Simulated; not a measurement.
Structure (in its standard cell), the geometry relaxed with DFT PBE, scalar-relativistic, plane waves, PAW; the starting structure was generated, so it need not be a known form of this composition:

```
C S
1.0
     2.79334    0.00000    0.00000
    -1.39667    2.41910    0.00000
     0.00000    0.00000   13.83125
C S
2 4
Direct
  0.33333 0.66667 0.25000
  0.66667 0.33333 0.75000
  0.33333 0.66667 0.64826
  0.66667 0.33333 0.14826
  0.33333 0.66667 0.85174
  0.66667 0.33333 0.35174
```

Predict the [001] zone-axis pattern (200 kV, kinematic, B = 0.3 Å²).

The spots form a hexagonal net with both shortest vectors at d = 2.42 Å, 60.0° apart. They are 1 -1 0 and 1 0 0. The pattern has symmetry 6mm. No reflection of this zone is absent.

Strongest reflections with d > 0.80 Å, one of each family (|F|² from tabulated Gaussian fits of the electron scattering factors, times a small damping for the curvature of the Ewald sphere):

| hkl | d (Å) | I (strongest = 100) |
| --- | --- | --- |
| 1 0 0 | 2.419 | 100 |
| 2 -1 0 | 1.397 | 98 |
| 2 0 0 | 1.210 | 15 |
| 3 0 0 | 0.806 | 14 |
| 3 -1 0 | 0.914 | 6 |

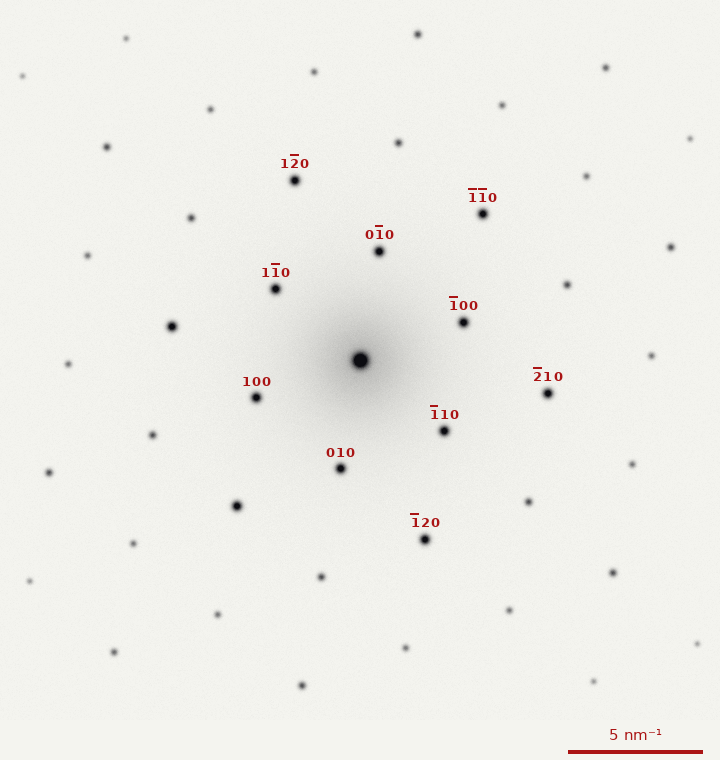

Calculated pattern, seen from the source side with [001] pointing towards the source.

The PBE cell relaxation behind this (6 atoms in its input) took 7 min on one thread of Intel Xeon at 2.5 GHz (Skylake/Cascade Lake), with a peak memory of 0.5 GiB. The command was `dft run input.yaml --threads 1 --pin off --max-ram 2560MiB --backend cpu --events-out ev --progress --plain --runs-dir out`. The host was shared, and the program was a development build.
